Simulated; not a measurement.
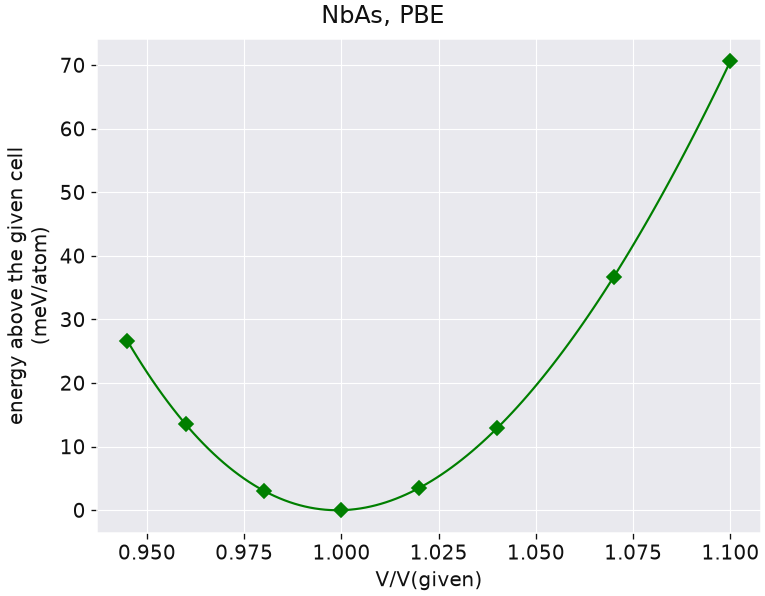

The figure shows the energy above the given cell against V/V(given) for NbAs, space group Fm-3m (No. 225) (cell built by us, not taken from a database).

The given structure:
```
CELL_PARAMETERS angstrom
0.00000 2.63777 2.63777
2.63777 0.00000 2.63777
2.63777 2.63777 0.00000
ATOMIC_POSITIONS crystal
Nb 0.50000 0.50000 0.50000
As 0.00000 0.00000 0.00000
```

Computed with an electronic-structure code: plane-wave density functional theory, PAW datasets, Gaussian smearing 0.05 eV: equation of state, the given cell scaled in volume with shape and atoms relaxed at each volume (as far as symmetry leaves them free); third-order Birch-Murnaghan fit. Level: PBE, no spin polarisation.

- PAW set: soft_2
- wave cutoff: 420 eV
- k mesh: 12×12×12

V(given) is 18.35 Å³/atom.

From this curve and the settings, what does the calculation give for the pressure at the same points?

The pressure falls from 9.1 GPa at V/V(given) 0.945 to −11.2 GPa at 1.100, and changes sign near 0.999.

```csv
V/V(given),pressure (GPa)
0.945,9.1
0.960,6.3
0.980,2.9
1.000,-0.1
1.020,-2.9
1.040,-5.3
1.070,-8.5
1.100,-11.2
```

Run times: 8 of the runs behind this (PBE single point; inputs of 2 atoms) needed 1.4 to 11 s of wall time each (median 1.7 s), on 2 threads of Arm Neoverse V2. Launch command: `dft run input.yaml --threads 2 --pin off --max-ram 2662MiB --backend cpu --events-out ev --progress --plain --runs-dir out`. The hosts were shared, so the times are rough. The program was a development build.
